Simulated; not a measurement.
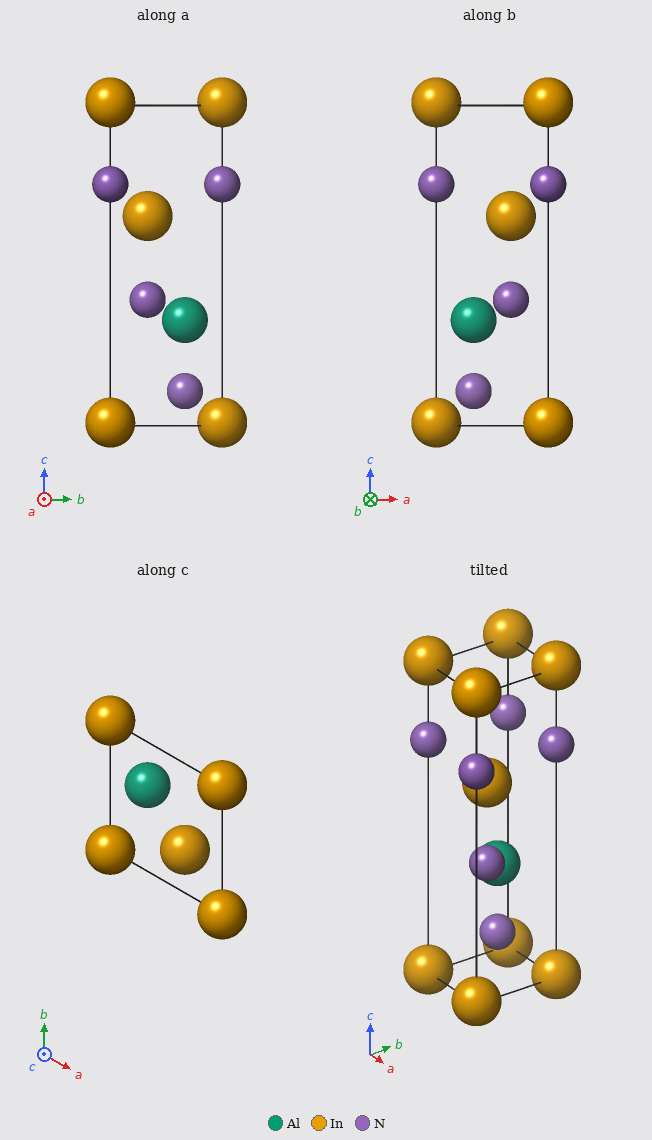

We look at a spheres-only model of the crystal along the a axis, along the b axis, along the c axis and slightly off an axis. One conventional unit cell is framed, with atoms on its boundary repeated.

Lattice parameters: a = 3.411 Å, b = 3.411 Å, c = 8.450 Å, α = 90.00°, β = 90.00°, γ = 120.00°. Put a along x and b in the xy plane.

Q: Turn the picture into a POSCAR file, with free fractional coordinates to two decimals.

A:
```
Al In N
1.0
     3.411    0.000    0.000
    -1.706    2.954    0.000
     0.000    0.000    8.450
Al In N
1 2 3
Direct
  0.3333 0.6667 0.33
  0.00 0.00 0.01
  0.6667 0.3333 0.65
  0.00 0.00 0.75
  0.6667 0.3333 0.39
  0.3333 0.6667 0.11
```

Its origin is a structure type filled with these elements by a generator (whether the compound takes this form wasn't checked). Earlier steps of the study may have refined or changed the cell and positions. The program was used for an electronic-structure calculation on it.

Timing: the PBE single point behind this (12 atoms in its input) took 55 s of wall time on one thread of AMD EPYC (Zen 3), with a peak memory of 0.56 GiB. The host was shared, so the time is rough. The program was a development build.
